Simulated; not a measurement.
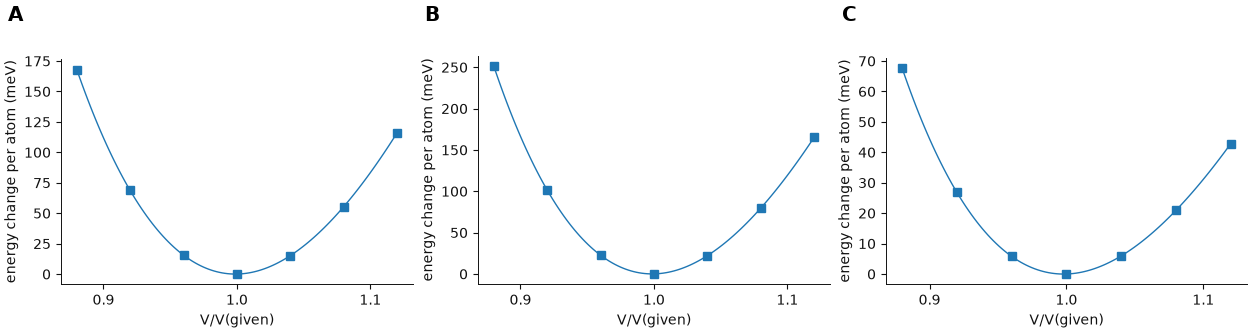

Each panel shows the energy change per atom against V/V(given) for one of these solids: Cr, P6_3/mmc (No. 194), 11.2 Å³/atom; Ru, Im-3m (No. 229), 13.5 Å³/atom; Tl, P6_3/mmc (No. 194), 27.1 Å³/atom.

Calculation: plane-wave DFT, scalar-relativistic PAW made under PBE with cores redone for the functional, no dispersion; the given relaxed cell is scaled uniformly, energy at zero smearing counts from the unscaled cell, pressure at the given Fermi-Dirac smearing is positive in compression. Level: LDA, no spin polarisation.

Q: Match the panels to the solids.

A: A is Cr (energy change per atom from 0 meV to 168 meV, V0 11.15 Å³/atom, B0 275 GPa); B is Ru (energy change per atom from 0 meV to 251 meV, V0 13.49 Å³/atom, B0 331 GPa); C is Tl (energy change per atom from 0.00 meV to 67.59 meV, V0 27.07 Å³/atom, B0 43.6 GPa).

For Cr, limits of the calculation: held non-magnetic: a magnetic state may lie lower.

Run times: 21 timed runs behind this took 0.93 to 6.3 s of wall time each (median 2.6 s), on 2 threads of Arm Neoverse V1 (where recorded). Some hosts were shared, and the program was a development build.
